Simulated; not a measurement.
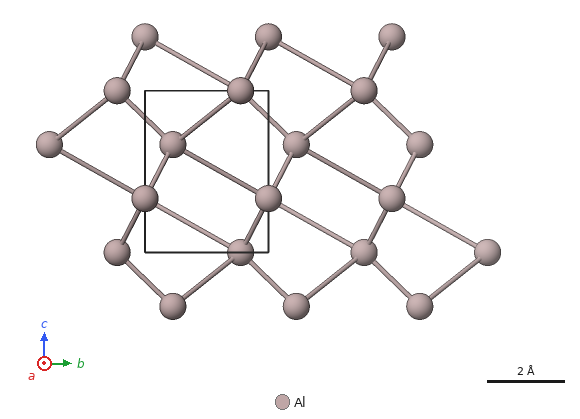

A crystal of Al (built on the trigonal selenium_152 type) (coarse preliminary run), before the relaxation. A ball-and-stick model of the cell of the calculation, repeated 1 × 2 × 1 with one cell outlined, seen along the a axis.

Case: trigonal selenium type (P3_121, No. 152).

These are results of an electronic-structure code, DFT r2SCAN, scalar-relativistic, plane waves, PAW, not measurements.

Input
```yaml
crystal:
  lattice:
    - [3.7157348468, 0.0, 0.0]
    - [-1.8578674235, 3.2179207711, 0.0]
    - [0.0, 0.0, 4.2156255675]
  atoms:
    - { symbol: Al, position: [0.2254, 0.0, 0.3333333333] }
    - { symbol: Al, position: [0.0, 0.2254, 0.6666666667] }
    - { symbol: Al, position: [0.7746, 0.7746, 0.0] }
basis:
  ecutwfc: 500
kpoints:
  mp_grid: { grid: [6, 6, 4] }
hamiltonian:
  xc: r2scan
scf:
  occupations: { method: gaussian, width: 0.1 }
  lower_state_search: "off"
output:
  forces: true
  stress: true
  eigenvalues: true
relax:
  adjacent_minimum: "off"
  f_tol: 0.04
  max_steps: 70
  cell: { stress_tol: 0.4 }
```

Question: What does the optimiser find from here?

Answer: After 11 accepted moves (12 points after the start) the energy has fallen by 1906 meV per atom. Largest force component: 9.6 eV/Å at the start, 0.0026 eV/Å at the end. The pressure goes from 43.86 to 0.09 GPa. The SCF was repeated once at an unchanged geometry on a basis and grid sized afresh for the cell, which shifted the energy by 1.1 meV per atom at most. The largest moves relative to the cell, 0.47 Å, are those of Al1, Al2 and Al3. Al2 goes along +b. The volume changes by −2.0 %, with a = b 3.716 → 4.363 Å (+17.4 %), c 4.216 → 2.996 Å (−28.9 %). Near-neighbour distances that change, for instance: Al1–Al2 2.020 → 2.710 Å, Al1–Al2 (another image) 2.924 → 2.710 Å. Among the angles between lasting bonds that change: Al2–Al1–Al3 103.1° → 72.8°, Al2–Al1–Al2 78.9° → 107.2°, Al2–Al1–Al3 99.0° → 72.8°. The space group (tolerance 0.01 Å) goes from P3_121 (No. 152) to R-3m (No. 166).

The structure at the end:

```xyz
3
Lattice="4.3634 0.0000 0.0000 -2.1817 3.7788 0.0000 0.0000 0.0000 2.9959" Properties=species:S:1:pos:R:3 pbc="T T T"
Al    1.4548    0.0000    0.9986
Al    3.6360    1.2599    1.9973
Al    1.4543    2.5189    2.9959
```

The end point in the same view:

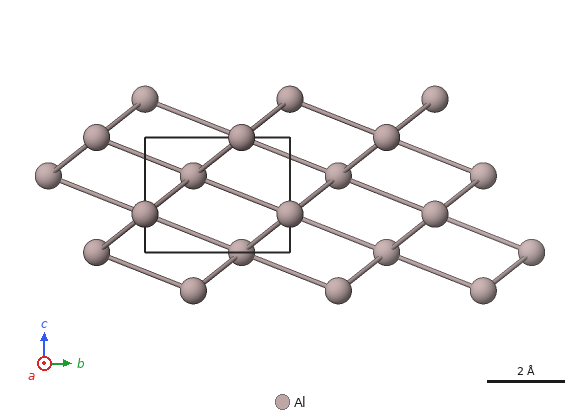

Limits of the set-up: the k-point mesh may be coarse for a cell with partly filled bands.

Run time: the r2SCAN cell relaxation behind this (3 atoms in its input) took 50 s of wall time on one thread (processor not recorded). The program was a development build.
